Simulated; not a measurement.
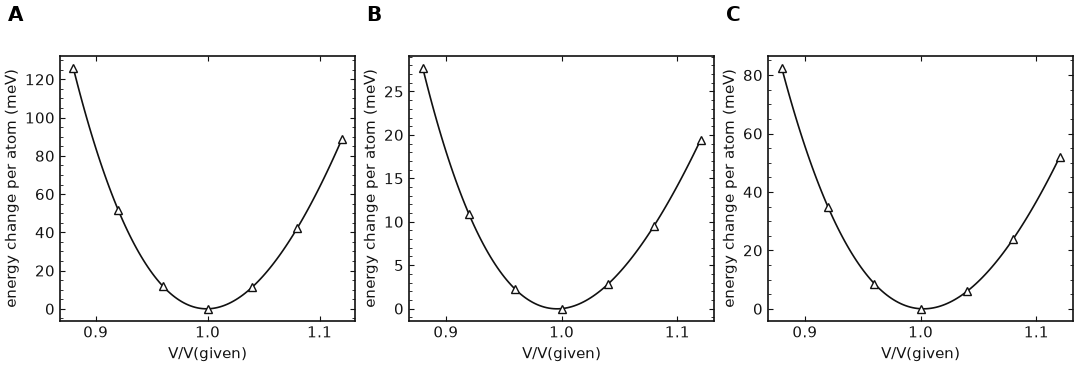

Each panel shows the energy change per atom against V/V(given) for one of these solids: B, Pm-3m (No. 221), 6.9 Å³/atom; Hf, P6/mmm (No. 191), 22.9 Å³/atom; Tl, Fd-3m (No. 227), 50.8 Å³/atom.

Method: plane-wave DFT, scalar-relativistic PAW made under PBE with cores redone for the functional, no dispersion; the given relaxed cell is scaled uniformly, energy at zero smearing counts from the unscaled cell, pressure at the given Fermi-Dirac smearing is positive in compression. Level: BLYP, no spin polarisation.

### Match the panels to the solids.

A is Hf (energy change per atom from 0 meV to 126 meV, V0 22.92 Å³/atom, B0 102 GPa); B is Tl (energy change per atom from 0.00 meV to 27.71 meV, V0 50.56 Å³/atom, B0 10.1 GPa); C is B (energy change per atom from 0.00 meV to 82.45 meV, V0 6.937 Å³/atom, B0 208 GPa).

Time and hardware: 21 timed runs behind this (BLYP equation of state) took 0.76 to 8.8 s of wall time each (median 1.6 s), on 2 threads of Arm Neoverse V1 or Arm Neoverse V2 (where recorded). Some hosts were shared with other jobs. The program was a development build.
